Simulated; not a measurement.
## MgO: band-structure calculation (part 2 of 2)

The same run, continued: MgO (P6₃/mmc, 4 atoms in the cell); Hartree-Fock, plane waves, PAW, no spin polarisation; cutoff 420 eV, 6×6×4 k-mesh, fixed occupations. The structure was built on a prototype by a generator. The geometry comes from this level: r2SCAN.

Geometry of the input (Å; fractional positions):
```
3.4840  0.0000  0.0000
-1.7420  3.0172  0.0000
0.0000  0.0000  4.1853
Mg 0.3333  0.6667  0.2500
Mg 0.6667  0.3333  0.7500
O  0.6667  0.3333  0.2500
O  0.3333  0.6667  0.7500
```

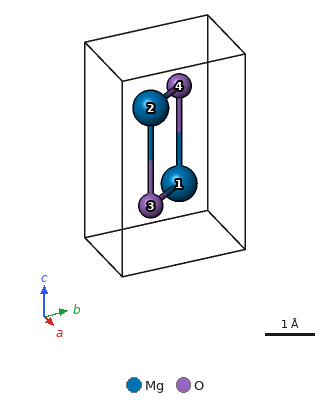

Fig. 1: The structure (ball-and-stick view of the cell of the calculation, seen slightly off an axis; atoms are numbered from 1 in the order of the input).

```
hybrid outer 4: dexx = +1.411e-8 eV, tail = 1.14e-8 eV, Δε = 2.47e-4 eV (about 8.47e-5 eV left of the loop's levels), ΔF = 7.40e-17 eV/Å (tail 7.28e-4)
the search or the solves at the SCF's close seem to have found levels that the self-consistency loop had missed (the run counts 1). By its estimate they hold under 1e-12 electrons; where the run keeps them, the occupations were computed again with them
NSCF: frozen V_eff on 6 k-points
hybrid SCF converged: 4 outer / 17 inner (+3 warm-up), last move |dexx| = 1.41e-8 eV, tail = 1.14e-8 eV
Stability not checked: this state was not tested for a lower state beside it, because the functional holds exact exchange (a hybrid, or Hartree-Fock), whose exchange loop this test does not read (fock_operator; see scf.lower_state_search)
Free energy (F): -4953.036838 eV
Frozen-core exchange: fock
Harris-Foulkes:  -4953.036838 eV  (|F-HF|=3.77e-9)
Internal energy: -4953.036838 eV  (E = F + TS)
E sigma→0 (E₀):  -4953.036838 eV
Fermi energy:    0.771928 eV
--- Per-component energies (eV) ---
  E_band       = -1033.901702
  E_kinetic    = 519.591898
  E_local      = -3640.887518  (includes V_loc(G=0)·N_el)
  E_nonlocal   = 261.269095
  E_hartree    = 1309.960510
  E_xc         = 0.000000
  E_vxc        = 0.000000  (∫ρ·V_xc dr)
  E_exx        = -629.227168  (= α·E_x^exact, valence–valence)
  E_paw        = -446.298267  (= ΣΔE_a)
  E_vpaw       = 464.652181  (= ΣTr[D̂ρ^β])
  E_aug_tail   = 0.004901  (compensation charges beyond the density's cutoff)
  E_ewald      = -2327.005119
  E_core_change = -0.445171  (= ΣΔE_core)
  E_smearing   = -0.000000  (= −TS)
  E_closure    = 0.000002  (closes the sum)
  Σ components = -4953.036838   (vs F -4953.036838, Δ=0.00e0)
--- Forces (eV/Å), atoms counted from 1 ---
  atom   1  Mg    -0.00000000    -0.00000000     0.00000000
  atom   2  Mg     0.00000000     0.00000000     0.00000000
  atom   3  O     -0.00000000     0.00000000     0.00000000
  atom   4  O      0.00000000    -0.00000000     0.00000000
  max |Σ_I F_I| component: 1.85e-17 eV/Å
--- Stress (GPa, compression-positive) ---
       -1.790738      -0.000000       0.000000
        0.000000      -1.790738       0.000000
        0.000000       0.000000      -1.809926
  P = ⅓ Tr σ = -1.7971 GPa (-17.971 kbar)
--- Band table (eV; the first three rows and the last of 21) ---
  k-point 0: bands = ["-88.6091", "-88.5962", "-48.0751", "-48.0527", "-48.0527", "-48.0258", "-48.0258", "-48.0004", "-22.0935", "-20.4488", "-3.7596", "-1.3991", "-1.3991", "-0.1807", "-0.1807", "0.7719", "14.2461", "21.0516", "24.4103", "24.4103", "24.4781"]
  k-point 1: bands = ["-88.6074", "-88.5982", "-48.0648", "-48.0487", "-48.0487", "-48.0296", "-48.0296", "-48.0120", "-21.8474", "-20.6809", "-3.3365", "-1.2353", "-1.2353", "-0.3754", "-0.3754", "-0.2334", "15.3064", "19.8693", "24.2064", "24.2064", "25.6562"]
  k-point 2: bands = ["-88.6029", "-88.6029", "-48.0391", "-48.0391", "-48.0390", "-48.0390", "-48.0390", "-48.0390", "-21.2575", "-21.2575", "-2.0466", "-2.0466", "-0.8205", "-0.8205", "-0.8205", "-0.8205", "17.5448", "17.5448", "24.7224", "24.7224", "24.7224"]
  k-point 20: bands = ["-88.6019", "-88.6019", "-48.0879", "-48.0879", "-48.0512", "-48.0512", "-48.0071", "-48.0071", "-20.8656", "-20.8656", "-3.6133", "-3.6133", "-2.1513", "-2.1513", "0.2880", "0.2880", "19.3160", "19.3160", "22.9537", "22.9537", "26.3849"]
```

File rho_z.tsv
```
# z_ang	rho[e/angstrom^3]
# format = dft-planar-average/11
# lattice	3.484019780	0.000000000	0.000000000
# lattice	-1.742009890	3.017249637	0.000000000
# lattice	0.000000000	0.000000000	4.185320456
# sites	4
# site	12	0.000000000	2.011499758	1.046330114
# site	12	1.742009890	1.005749879	3.138990342
# site	8	1.742009890	1.005749879	1.046330114
# site	8	0.000000000	2.011499758	3.138990342
0.000000	1.224577e-1
0.139511	1.353706e-1
0.279021	1.792084e-1
0.418532	2.800105e-1
0.558043	5.112810e-1
0.697553	9.396960e-1
0.837064	1.479193e0
0.976575	1.868961e0
1.116085	1.868961e0
1.255596	1.479193e0
1.395107	9.396960e-1
1.534618	5.112810e-1
1.674128	2.800105e-1
1.813639	1.792084e-1
1.953150	1.353706e-1
2.092660	1.224577e-1
2.232171	1.353706e-1
2.371682	1.792084e-1
2.511192	2.800105e-1
2.650703	5.112810e-1
2.790214	9.396960e-1
2.929724	1.479193e0
3.069235	1.868961e0
3.208746	1.868961e0
3.348256	1.479193e0
3.487767	9.396960e-1
3.627278	5.112810e-1
3.766788	2.800105e-1
3.906299	1.792084e-1
4.045810	1.353706e-1
```

File v_z.tsv
```
# z_ang	v_es[eV]	v_tot[eV]
# format = dft-planar-average/11
# xc	hf
# density_cutoff_ev	1680
# datasets	Mg=:simpson_from_first_knot:soft:fock:shift=133887	O=:simpson_from_first_knot:soft:fock:shift=109565
# lattice	3.484019780	0.000000000	0.000000000
# lattice	-1.742009890	3.017249637	0.000000000
# lattice	0.000000000	0.000000000	4.185320456
# sites	4
# site	12	0.000000000	2.011499758	1.046330114
# site	12	1.742009890	1.005749879	3.138990342
# site	8	1.742009890	1.005749879	1.046330114
# site	8	0.000000000	2.011499758	3.138990342
0.000000	8.456392e0	8.456392e0
0.139511	8.240787e0	8.240787e0
0.279021	7.594249e0	7.594249e0
0.418532	5.809060e0	5.809060e0
0.558043	2.745094e0	2.745094e0
0.697553	-6.392743e-1	-6.392743e-1
0.837064	-3.586320e0	-3.586320e0
0.976575	-5.321039e0	-5.321039e0
1.116085	-5.321039e0	-5.321039e0
1.255596	-3.586320e0	-3.586320e0
1.395107	-6.392743e-1	-6.392743e-1
1.534618	2.745094e0	2.745094e0
1.674128	5.809060e0	5.809060e0
1.813639	7.594249e0	7.594249e0
1.953150	8.240787e0	8.240787e0
2.092660	8.456392e0	8.456392e0
2.232171	8.240787e0	8.240787e0
2.371682	7.594249e0	7.594249e0
2.511192	5.809060e0	5.809060e0
2.650703	2.745094e0	2.745094e0
2.790214	-6.392743e-1	-6.392743e-1
2.929724	-3.586320e0	-3.586320e0
3.069235	-5.321039e0	-5.321039e0
3.208746	-5.321039e0	-5.321039e0
3.348256	-3.586320e0	-3.586320e0
3.487767	-6.392743e-1	-6.392743e-1
3.627278	2.745094e0	2.745094e0
3.766788	5.809060e0	5.809060e0
3.906299	7.594249e0	7.594249e0
4.045810	8.240787e0	8.240787e0
```

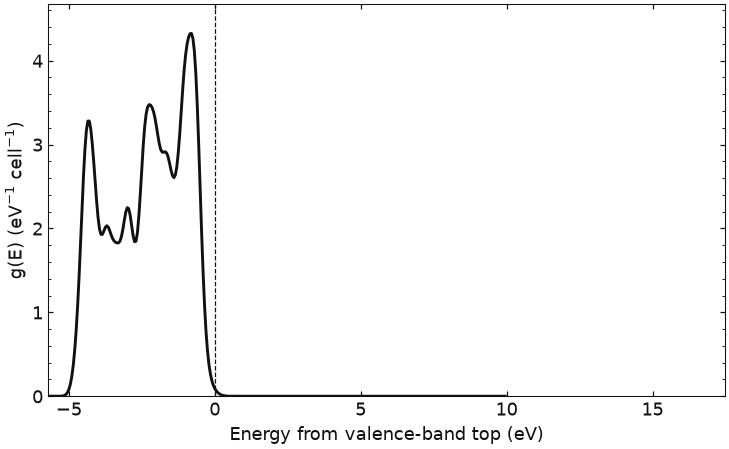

Fig. 2: Density of states (the curve is built from the levels of the k mesh with Gaussians 0.4 eV wide, which also blur the band edges), with energies from the valence-band top. There is a gap of 13.47 eV on the k-point mesh. Small ripples come from the finite k-point mesh.

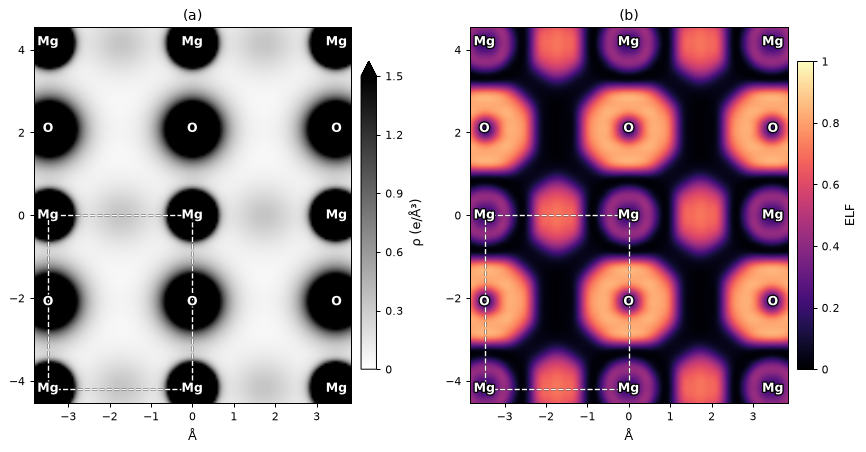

Fig. 3: (a) valence electron density; (b) ELF on the (100) plane of the conventional cell. The section cuts through Mg and O sites. Mg–O (2.09 Å): ρ is about 0.34 e/Å³ halfway; the ELF is about 0.35 at the midpoint. Away from the nuclei the density in this plane falls to 0.05 e/Å³ at its lowest. Core electrons are frozen (PAW), so the fields are smoothed inside the atomic spheres.

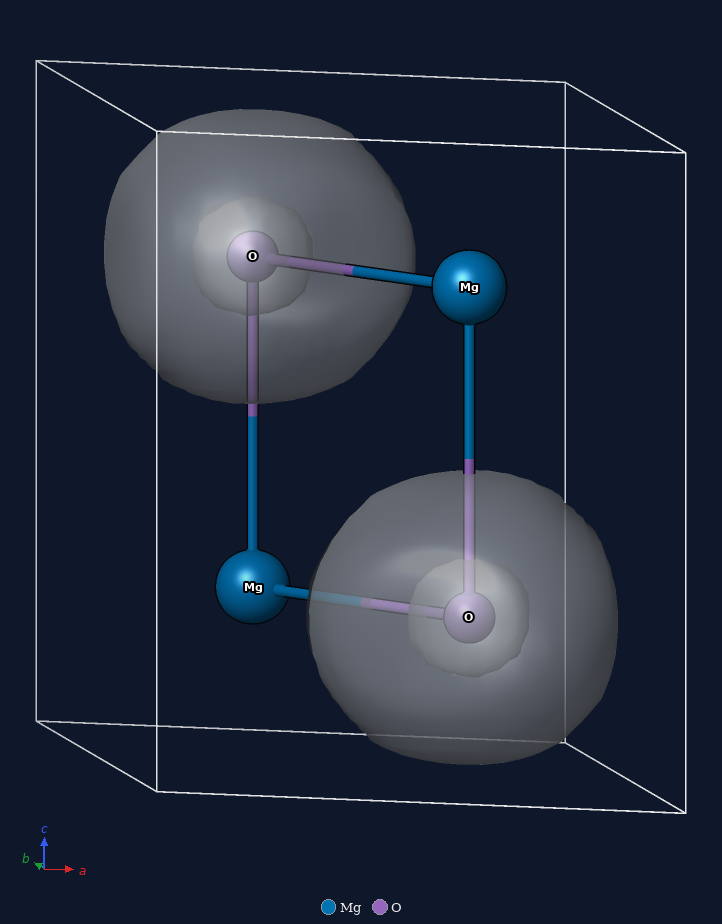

Fig. 4: Isosurface of the ELF at 0.7 (grey), seen slightly off an axis. Only the valence region is drawn (cores and ρ < 0.01 e/Å³ removed). Sticks mark near contacts. The outline is the cell set on symmetry axes. Along the contacts the grid gives the following. Mg–O (2.01 Å): the ELF is about 0.35 at the midpoint. Mg–O (2.09 Å): the ELF is about 0.35 at the midpoint.

The run behind this (4 atoms in its input) took 91 s of wall time on 2 threads (processor not recorded). Launch command: `dft run input.yaml --threads 2 --pin off --max-ram 2211MiB --backend cpu --events-out ev --progress --plain --runs-dir out`. The program was a development build.
